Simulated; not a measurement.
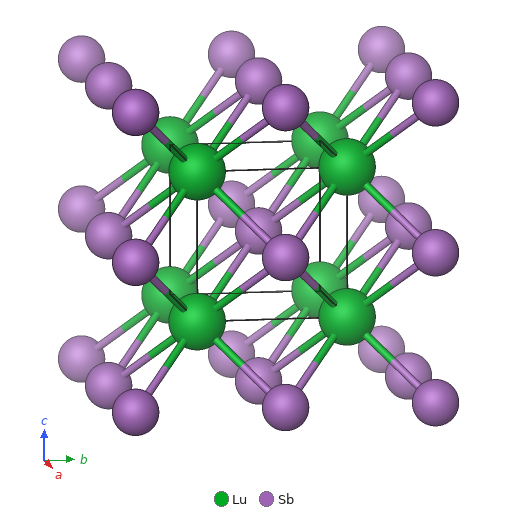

View slightly off an axis, drawn as a ball-and-stick model. Atoms at the boundary of the conventional unit cell (the box) are drawn once for each face, edge or corner they touch. Bonded atoms from the next cells complete the picture.

LuSb, caesium chloride (CsCl, B2) type, space group Pm-3m (No. 221), a = 3.740 Å, b = 3.740 Å, c = 3.740 Å, α = 90.00°, β = 90.00°, γ = 90.00°. The initial geometry was a structure type filled with these elements by a generator (whether the compound takes this form wasn't checked). Earlier steps of the study, as a rule a relaxation of our own, may have changed the cell and positions, so they can lie some per cent off the listed ones. The program was used for an electronic-structure calculation on it.

This one geometry was computed with an electronic-structure code (DFT, plane waves, PAW) at five levels of theory: PBE with spin-orbit coupling, PBE, r2SCAN, LDA and PBEsol.

Which level gives the highest pressure at this volume, and what does that say about its equilibrium volume?

Answer. Highest: PBE with spin-orbit coupling (-0.4 GPa) and PBE (-0.1 GPa), which points to the largest equilibrium volume. Lowest, with the smallest volume: LDA (-5.5 GPa). Levels within 0.5 GPa of each other can't be told apart.

How does the band gap change with the level of theory?

Answer. All levels give a metal.

Collect the results in a table.

Answer.
| level | cutoff (eV) | k-mesh of the run's cell | gap (eV) | pressure (GPa) |
| --- | --- | --- | --- | --- |
| PBE with spin-orbit coupling | 420 | 10×10×10 | metal | -0.4 |
| PBE | 420 | 10×10×10 | metal | -0.1 |
| r2SCAN | 500 | 10×10×10 | metal | -0.9 |
| LDA | 420 | 10×10×10 | metal | -5.5 |
| PBEsol | 420 | 10×10×10 | metal | -3.3 |

Gaps are taken on the k-mesh, the band path or extra points of each run.

Wall-clock times with 2 atoms in the input: PBE single point, 3.1 s; LDA single point, 3.8 s; PBEsol single point, 3.9 s; r2SCAN single point, 7.6 s; PBE single point with spin-orbit coupling, 27 s. They ran on 2 threads of Arm Neoverse V1. Launch command: `dft run input.yaml --threads 2 --pin off --max-ram 2662MiB --backend cpu --events-out ev --progress --plain --runs-dir out`. Each time covers all that its run computed. The hosts were shared with other jobs. The program was a development build.
